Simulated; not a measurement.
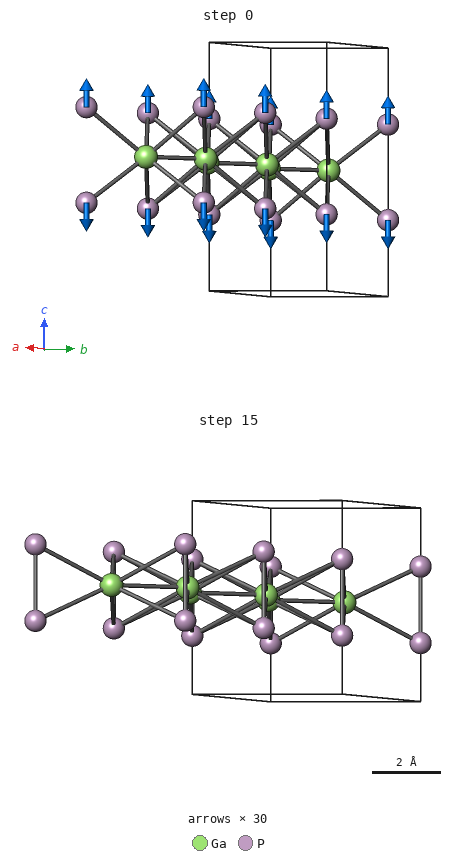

The structure of a crystal of GaP (a generated structure, set up in P6/mmm) (coarse preliminary run) before (top) and after (bottom) a relaxation, at one scale. The blue arrows give the displacements (the part carried along by the change of the cell is left out), magnified 30 times.

The picture is a ball-and-stick view of the cell of the calculation, repeated 3 × 1 × 1 with one cell outlined, seen from a free direction.

Theory: DFT PBE, scalar-relativistic, plane waves, PAW. (plane-wave cutoff 420 eV; k-point mesh 6 × 6 × 4; occupations gaussian; smearing width 0.1 eV; no spin polarisation; cell and atoms relaxed; force threshold 0.04 eV/Å; at most 70 steps)

> What changed between the two?

The energy falls by 1849 meV per atom in 12 accepted moves (15 points after the start). Largest force component: 3.5 eV/Å at the start, 0.035 eV/Å at the end. Pressure: 51.32 GPa at the start and −0.08 GPa at the end. The line search rejected the trial step at point 13 of the run, counted from 0. The SCF was repeated twice at an unchanged geometry on a basis and grid sized afresh for the cell, which shifted the energy by 70.7 meV per atom at most. The largest moves relative to the cell, 0.029 Å, are those of P atoms. Ga stays in place. The volume changes by +27.0 %, with a = b 3.489 → 4.455 Å (+27.7 %), c 7.403 → 5.766 Å (−22.1 %). Near-neighbour distances that change, for instance: P–P 2.847 → 2.275 Å, Ga–Ga 2.014 → 2.572 Å, Ga–P 2.467 → 2.812 Å. Among the angles between lasting bonds that change: Ga–P–Ga 109.5° → 132.3°, Ga–P–Ga 90.0° → 104.7°. The space group stays P6/mmm (No. 191).

Time and hardware: the PBE cell relaxation behind this (4 atoms in its input) took 1.8 min (wall time) on one thread of AMD EPYC (Zen 3), with a peak memory of 0.4 GiB. The command was `dft run input.yaml --threads 1 --pin off --max-ram 2560MiB --backend cpu --events-out ev --progress --plain --runs-dir out`. The host was shared with other jobs. The program was a development build.
